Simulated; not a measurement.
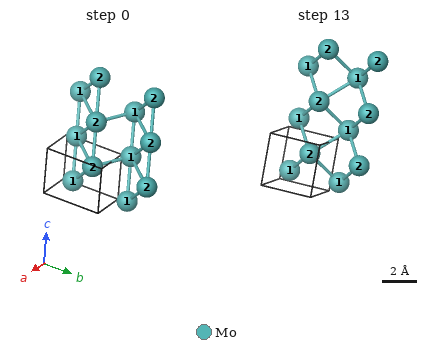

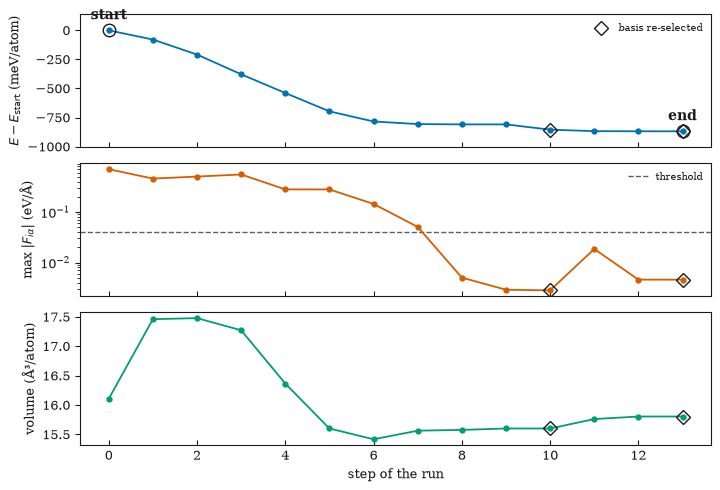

First and last geometry of a relaxation of a crystal of Mo (built on the Bi_12 type) (coarse preliminary run), with the history of the run. The picture is a ball-and-stick view of the cell of the calculation, repeated 1 × 2 × 3 with one cell outlined, seen slightly off an axis.

Case: Bi type (C2/m, No. 12).

All numbers below come from DFT PBE, scalar-relativistic, plane waves, PAW. Settings: plane-wave cutoff 420 eV; k-point mesh 6 × 6 × 8; occupations gaussian; smearing width 0.1 eV; no spin polarisation; cell and atoms relaxed; force threshold 0.04 eV/Å; at most 70 steps.

Q: What do the curves and the structures tell?

A: It converged. The energy falls by 868 meV per atom in 11 accepted moves (13 points after the start). The largest force component goes from 0.71 to 0.0046 eV/Å. Pressure: 10.93 GPa at the start and −0.07 GPa at the end. The SCF was repeated twice at an unchanged geometry on a basis and grid sized afresh for the cell, which shifted the energy by 45.2 meV per atom at most. The largest moves relative to the cell, 0.32 Å, are those of Mo1 and Mo2. Mo1 goes along +c. The drawn cell changes as follows: a = b 3.616 → 3.154 Å (−12.8 %), c 2.638 → 3.177 Å (+20.4 %), α 104.9° → 90.0°, β 104.9° → 90.0°, γ 85.0° → 90.0°; the volume changes by −1.9 %. Some distances before and after: Mo1–Mo2 3.757 → 2.739 Å, Mo1–Mo1 2.638 → 3.177 Å, Mo1–Mo2 (another image) 3.069 → 2.738 Å, Mo1–Mo2 (another image) 3.013 → 2.741 Å. New near contacts form: Mo1–Mo2 (3.76 → 2.74 Å). Bond angles that change, for instance: Mo2–Mo1–Mo2 148.9° → 109.1°, Mo2–Mo1–Mo2 144.6° → 109.1°, Mo2–Mo1–Mo2 156.1° → 180.0°. The space group (tolerance 0.01 Å) goes from C2/m (No. 12) to I4/mmm (No. 139). The run took about 40 core-seconds on a shared host.
